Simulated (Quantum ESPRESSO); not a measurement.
# Si/GaP(110) interfaces, stepped through the in-plane cubic lattice constant, part 2 of 10

Wanted: a table for Si/GaP(110) interfaces against the in-plane cubic lattice constant, and what can be fitted to it.

Quantum ESPRESSO 7.5; plane-wave DFT, PBE, GBRV ultrasoft pseudopotentials.

So far. Step 2 (Relaxing cell and ions, 5.43 Å):  The last row is no step: it is a fresh SCF in the final cell with a new plane-wave basis, +0 meV from the row before.

### 3. Self-consistent run, 5.43 Å

A bulk run at that cell gives the reference energy and levels.

The input, m0.first.bulk.in:

```
&control
  prefix = 'm0.first.bulk'
  outdir = './out'
  pseudo_dir = './pseudo'
  calculation = 'scf'
  tprnfor = .true.
/
&system
  ibrav = 0
  nat = 4
  ntyp = 1
  ecutwfc = 40
  ecutrho = 200
  occupations = 'smearing'
  smearing = 'fd'
  degauss = 0.002
  nbnd = 12
/
&electrons
  conv_thr = 1e-09
  mixing_beta = 0.4
  electron_maxstep = 120
/
ATOMIC_SPECIES
  Si  28.0850  si_pbe_v1.uspp.F.UPF
CELL_PARAMETERS angstrom
  5.43000000000000 0.00000000000000 0.00000000000000
  0.00000000000000 3.83958982200000 0.00000000000000
  0.00000000000000 0.00000000000000 3.89336879500000
ATOMIC_POSITIONS crystal
  Si  -0.000907525600 0.000000000000 0.000000000000
  Si  0.250907523200 0.500000000000 0.000000000000
  Si  0.499092474600 0.500000000000 0.500000000000
  Si  0.750907527800 0.000000000000 0.500000000000
K_POINTS automatic
  6 8 8 0 0 0
```

On the command line:

```bash
$ OMP_NUM_THREADS=1 mpirun -n 4 pw.x -nk 4 -in m0.first.bulk.in > m0.first.bulk.out
```

The log of the run:

```text
[banner, memory and clock lines left out]
Program PWSCF v.7.5 starts
[citation notice left out]

[...]
Message from routine setup:
[...]
bravais-lattice index     =            0
     lattice parameter (alat)  =      10.2612  a.u.
     unit-cell volume          =     547.7808 (a.u.)^3
     number of atoms/cell      =            4
     number of atomic types    =            1
     number of electrons       =        16.00
     number of Kohn-Sham states=           12
     kinetic-energy cutoff     =      40.0000  Ry
     charge density cutoff     =     200.0000  Ry
     scf convergence threshold =      1.0E-09
     mixing beta               =       0.4000
     number of iterations used =            8  plain     mixing
     Exchange-correlation= SLA  PW   PBE  PBE
                           (   1   4   3   4   0   0   0)

[...]
PseudoPot. # 1 for Si read from file:
     ./pseudo/si_pbe_v1.uspp.F.UPF
     Pseudo is Ultrasoft + core correction, Zval =  4.0
     Generated by new atomic code, or converted to UPF format
     Using radial grid of  899 points,  6 beta functions with:
                l(1) =   0
                l(2) =   0
                l(3) =   1
                l(4) =   1
                l(5) =   2
                l(6) =   2
     Q(r) pseudized with  8 coefficients,  rinner =    0.900   0.900   0.900
                                                       0.900   0.900

     atomic species   valence    mass     pseudopotential
     Si                4.00    28.08500     Si( 1.00)

      4 Sym. Ops. (no inversion) found

[...]
number of k points=   100  Fermi-Dirac smearing, width (Ry)=  0.0020

     Number of k-points >= 100: set verbosity='high' to print them.

     Dense  grid:    26199 G-vectors     FFT dimensions: (  48,  36,  36)

     Smooth grid:    18725 G-vectors     FFT dimensions: (  45,  30,  30)

     Initial potential from superposition of free atoms

     starting charge      15.9973, renormalised to      16.0000
     Starting wfcs are   16 randomized atomic wfcs

     per-process dynamical memory:    31.7 Mb

     Self-consistent Calculation

     iteration #  1     ecut=    40.00 Ry     beta= 0.40
     Davidson diagonalization with overlap
     ethr =  1.00E-02,  avg # of iterations =  3.3

     Threshold (ethr) on eigenvalues was too large:
     Diagonalizing with lowered threshold

     Davidson diagonalization with overlap
     ethr =  6.42E-04,  avg # of iterations =  1.6

     total energy              =     -38.38924268 Ry
     estimated scf accuracy    <       0.10916939 Ry

     iteration #  2     ecut=    40.00 Ry     beta= 0.40
[...]
total energy              =     -38.38445729 Ry
     estimated scf accuracy    <       0.03152348 Ry

     iteration #  3     ecut=    40.00 Ry     beta= 0.40
[...]
total energy              =     -38.38614513 Ry
     estimated scf accuracy    <       0.00046105 Ry

     iteration #  4     ecut=    40.00 Ry     beta= 0.40
[...]
total energy              =     -38.38635780 Ry
     estimated scf accuracy    <       0.00000834 Ry

     iteration #  5     ecut=    40.00 Ry     beta= 0.40
[...]
total energy              =     -38.38636772 Ry
     estimated scf accuracy    <       0.00000033 Ry

     iteration #  6     ecut=    40.00 Ry     beta= 0.40
[...]
total energy              =     -38.38636783 Ry
     estimated scf accuracy    <       0.00000004 Ry

     iteration #  7     ecut=    40.00 Ry     beta= 0.40
[...]
total energy              =     -38.38636785 Ry
     estimated scf accuracy    <          5.4E-09 Ry

     iteration #  8     ecut=    40.00 Ry     beta= 0.40
[...]
End of self-consistent calculation

     Number of k-points >= 100: set verbosity='high' to print the bands.

     the Fermi energy is     6.3453 ev

!    total energy              =     -38.38636785 Ry
     estimated scf accuracy    <          3.6E-10 Ry
     smearing contrib. (-TS)   =      -0.00000004 Ry
     internal energy E=F+TS    =     -38.38636781 Ry

     The total energy is F=E-TS. E is the sum of the following terms:
     one-electron contribution =      10.01067646 Ry
     hartree contribution      =       2.25575897 Ry
     xc contribution           =     -17.20989125 Ry
     ewald contribution        =     -33.44291199 Ry

     convergence has been achieved in   8 iterations

     Forces acting on atoms (cartesian axes, Ry/au):

     atom    1 type  1   force =    -0.00002213    0.00000000    0.00000000
     atom    2 type  1   force =     0.00002214    0.00000000    0.00000000
     atom    3 type  1   force =    -0.00002215    0.00000000    0.00000000
     atom    4 type  1   force =     0.00002214    0.00000000    0.00000000

     Total force =     0.000044     Total SCF correction =     0.000002

[...]
```

Wall time 22 s (4 MPI ranks of Arm Neoverse N1, shared host); peak memory 0.34 GiB.

This step gave:

* free energy: -522.2731 eV
* Fermi energy: 6.345 eV
* valence top, on the run's zero: 6.098 eV
* conduction bottom, on the run's zero: 6.599 eV
* gap by band count: 0.5010 eV

### 4. Electrostatic potential, 5.43 Å

plot_num = 11 writes the bare and Hartree potential, from which vacuum levels or, in a crystal, the mean potential are read.

The input, m0.first.bulk.pot.in:

```
&inputpp
  prefix = 'm0.first.bulk'
  outdir = './out'
  filplot = 'm0.first.bulk.pot.dat'
  plot_num = 11
/
```

On the command line:

```bash
$ OMP_NUM_THREADS=1 mpirun -n 4 pp.x -in m0.first.bulk.pot.in > m0.first.bulk.pot.out
```

The log of the run:

```text
[banner, memory and clock lines left out]
Program POST-PROC v.7.5 starts

          URL

     ./out/m0.first.bulk.save/

     IMPORTANT: XC functional enforced from input :
     Exchange-correlation= PBE
                           (   1   4   3   4   0   0   0)
     Any further DFT definition will be discarded
     Please, verify this is what you really want

     Calling punch_plot, plot_num =  11
     Writing data to file  m0.first.bulk.pot.dat
     Message from routine chdens:
     namelist plot not found or invalid, exiting
```

Elapsed: 0.87 s, on 4 MPI ranks; peak memory 0.09 GiB.

Electrostatic potential energy of an electron; zero at the highest filled level of the SCF mesh. Potential energy, planar mean against z:

```csv
z (Å),"potential energy, planar mean (eV)"
0.0,-8.87
0.5,-4.42
1.0,-0.533
1.5,-5.16
2.0,-8.75
2.5,-3.70
3.0,-0.635
3.5,-5.87
```

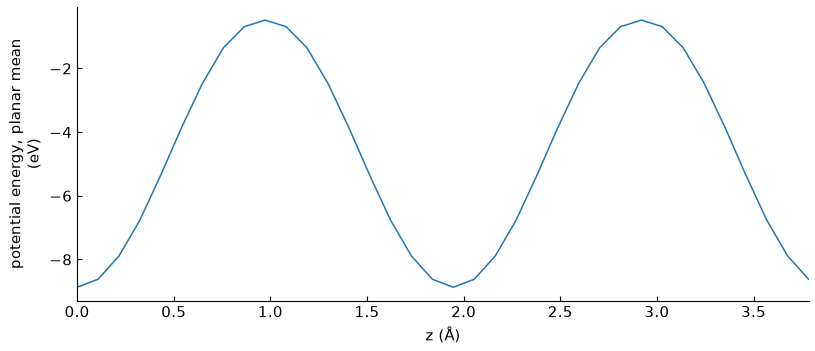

Potential energy, planar mean against z.

(Part 2 of 10 ends here.)

[Logs are printed without paths, hosts, clocks, repeated set-up lines and the standing remarks that a program may print on its own settings, such as how far it seeks lower states.]

[Hosts, paths, dates, database ids (printed as entryN), source tags and the programs' standing remarks are cut or masked in the printed files.]

[Maps of the electrostatic potential energy from the unnamed code leave out the sawtooth potential of an applied field or a dipole correction, so their vacuum need not be flat; planar profiles and work functions include it.]
